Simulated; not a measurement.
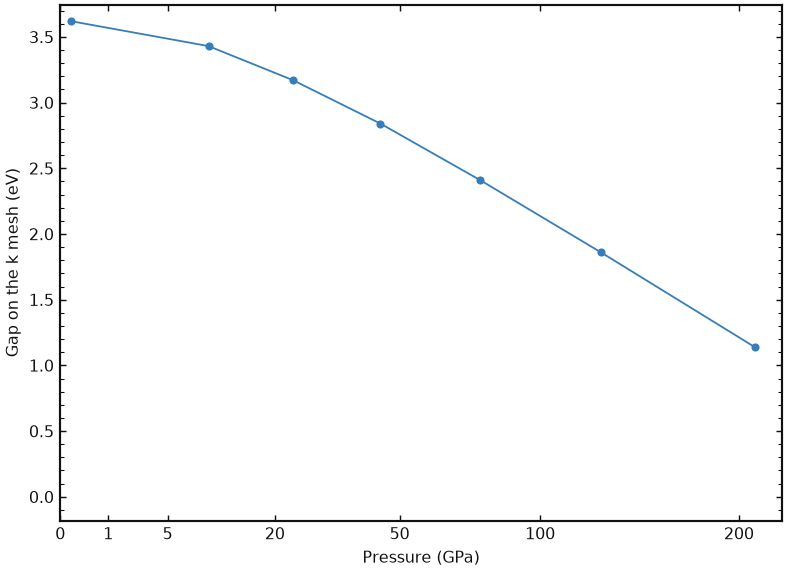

Smallest gap on the k mesh (the pressure axis goes as the square root).

System: zincblende BeS, space group F-43m (No. 216), 2 atoms in the primitive cell; at the first point, cubic a = 4.868 Å, relaxed at zero pressure beforehand. The cell is squeezed uniformly and kept in this structure, whether or not it stays the stable one. Level of theory: r2SCAN, all-electron LAPW, no spin polarisation, no spin-orbit coupling, 15×15×15 k mesh, Fermi-Dirac smearing of 0.05 eV.

> How does the gap change along the series?

The gap falls from 3.62 eV at 0 GPa to 1.14 eV at 209 GPa.

```
pressure  gap (eV)  V/V0
   0 GPa      3.62  1.00
  10 GPa      3.43  0.92
  24 GPa      3.17  0.84
  45 GPa      2.84  0.76
  77 GPa      2.41  0.68
 127 GPa      1.86  0.60
 209 GPa      1.14  0.52
```

LDA, GGA and most meta-GGA functionals understate gaps. A mesh with an odd division misses points of the zone boundary, where band edges can lie.

Time and hardware: 7 timed runs behind this (inputs of 2 atoms) took 15 to 18 s of wall time each (median 17 s), on one thread of Arm Neoverse V1. The hosts were shared with other jobs. The program was a development build.
